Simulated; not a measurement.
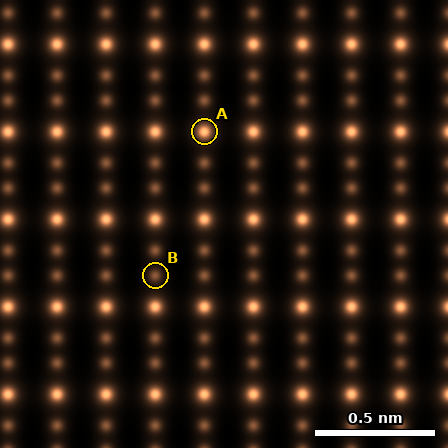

Projected-potential map of ThGe$_{2}$ (I4/mmm, No. 139) along [101]. Computed as the sum of neutral-atom potentials (tabulated electron scattering factors, B = 0.5 Å²) projected along the beam and smoothed by 0.25 Å; brighter is more positive. Structure: coordinates from a relaxation at fixed volume with the program, DFT LDA, scalar-relativistic, plane waves, PAW; the starting structure was generated, so it need not be a known form of this composition.

Q: Name the elements in each circled column.

A: Th (1 Th per 9.17 Å along the beam; the brightest kind). B: Ge (1 Ge per 9.17 Å along the beam; about 45 % of the brightest peak). Brightness is counted from the darkest point of the image.

Cost: the LDA fixed-volume relaxation behind this (3 atoms in its input) took 21 s of wall time on 4 threads (processor not recorded). The program was a development build.
